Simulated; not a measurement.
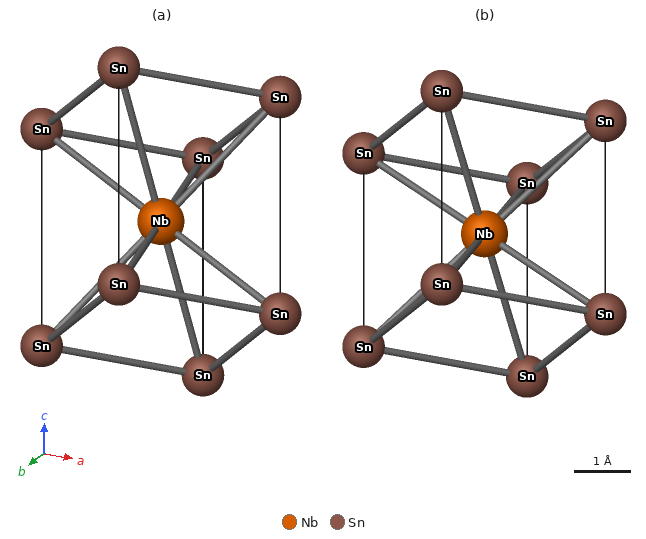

The structure of solid NbSn (built on the CuAu (L1_0)_123 type) (coarse preliminary run) before (left) and after (right) a relaxation, at one scale.

A ball-and-stick model of the cell of the calculation, seen from a free direction.

Case: CuAu (L1_0) type (P4/mmm, No. 123).

These are results of DFT PBE, scalar-relativistic, plane waves, PAW, not measurements.

Input
```yaml
crystal:
  lattice:
    - [3.2141398124, 0.0, 0.0]
    - [0.0, 3.2141398124, 0.0]
    - [0.0, 0.0, 4.2128189685]
  atoms:
    - { symbol: Nb, position: [0.5, 0.5, 0.5] }
    - { symbol: Sn, position: [0.0, 0.0, 0.0] }
basis:
  ecutwfc: 420
kpoints:
  mp_grid: { grid: [6, 6, 4] }
hamiltonian:
  xc: pbe
scf:
  occupations: { method: gaussian, width: 0.1 }
  lower_state_search: "off"
output:
  forces: true
  stress: true
  eigenvalues: true
relax:
  adjacent_minimum: "off"
  f_tol: 0.04
  max_steps: 70
  cell: { stress_tol: 0.4 }
```

Command:
```bash
dft run input.yaml --threads 1 --pin off --max-ram 2560MiB --backend cpu --events-out ev --progress --plain --runs-dir out
```

Q: Summarise the run.

A: The energy falls by 75.6 meV per atom in 4 accepted moves (5 points after the start). All forces vanish by symmetry, so only the cell relaxes. Pressure: −8.08 GPa at the start and 0.07 GPa at the end. The SCF was repeated once at an unchanged geometry on a basis and grid sized afresh for the cell, which shifted the energy by 0.3 meV per atom at most. No atom moves by more than 0.005 Å relative to the cell. The volume changes by −8.3 %, with a = b 3.214 → 3.259 Å (+1.4 %), c 4.213 → 3.757 Å (−10.8 %). Near-neighbour distances that change, for instance: Nb1–Sn2 3.099 → 2.973 Å, Sn2–Sn2 3.214 → 3.259 Å, Nb1–Nb1 3.214 → 3.259 Å. The space group stays P4/mmm (No. 123). Cost: 8.5 s on 1 thread of Intel(R) Xeon(R) Platinum 8375C CPU @ 2.90GHz (Ice Lake) (shared host), peak memory 0.39 GiB.

Limits of the set-up: the k-point mesh may be coarse for a cell with partly filled bands.
